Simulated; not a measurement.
Consider Bi4Se3.

```xyz
7
Lattice="4.2493 -0.0574 -0.0530 2.0749 3.7644 -0.0114 1.9413 1.2904 12.9284" Properties=species:S:1:pos:R:3 pbc="T T T"
Bi    6.2191    3.6953    5.5428
Bi    2.0594    1.2384    7.3137
Bi    6.1843    3.7045   11.0827
Bi    2.1598    1.1998    1.7504
Se    4.0453    5.0100   12.8999
Se    4.2940    2.4410    3.2186
Se    4.0368    2.4639    9.6162
```

Space group P1; built by placing these elements on a known structure type.

The calculation used DFT, PAW plane waves, PBEsol.

What can the converged valence pseudo-density and electron localisation function tell about the bonding?

Answer. Bi–Se (2.88 Å): the density is about 0.32 e/Å³ at the midpoint; the ELF is about 0.45 at the midpoint.
Bi–Bi (3.03 Å): the density is about 0.3 e/Å³ at the midpoint; the ELF is about 0.50 at the midpoint.
Bi–Se (3.04 Å): ρ is about 0.23 e/Å³ halfway; the ELF is about 0.30 at the midpoint.
Bi–Se (3.27 Å): the density is about 0.15 e/Å³ at the midpoint; the ELF is about 0.20 at the midpoint (no shared electron pair shows on this line).

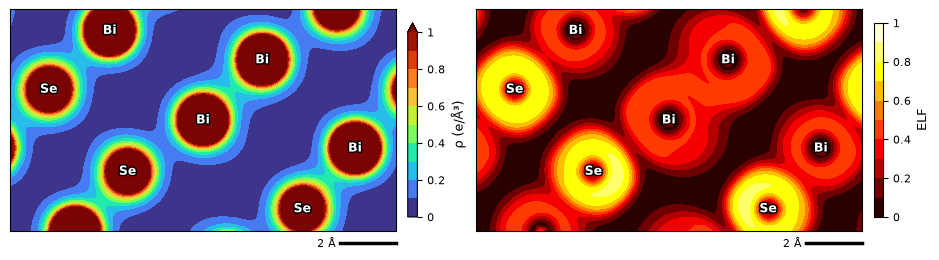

Computed valence pseudo-density and electron localisation function on the (11̄0) plane of the conventional cell, in this order. 

Core electrons are frozen (PAW), and the valence fields are smoothed inside the atomic spheres.

The run behind this (7 atoms in its input) took 4.2 min of wall time on 2 threads of Arm Neoverse N1, with a peak memory of 0.69 GiB. Launch command: `dft run input.yaml --threads 2 --pin off --max-ram 2560MiB --backend cpu --events-out ev --progress --plain --runs-dir out`. The host was shared, so the time is rough. The program was a development build.
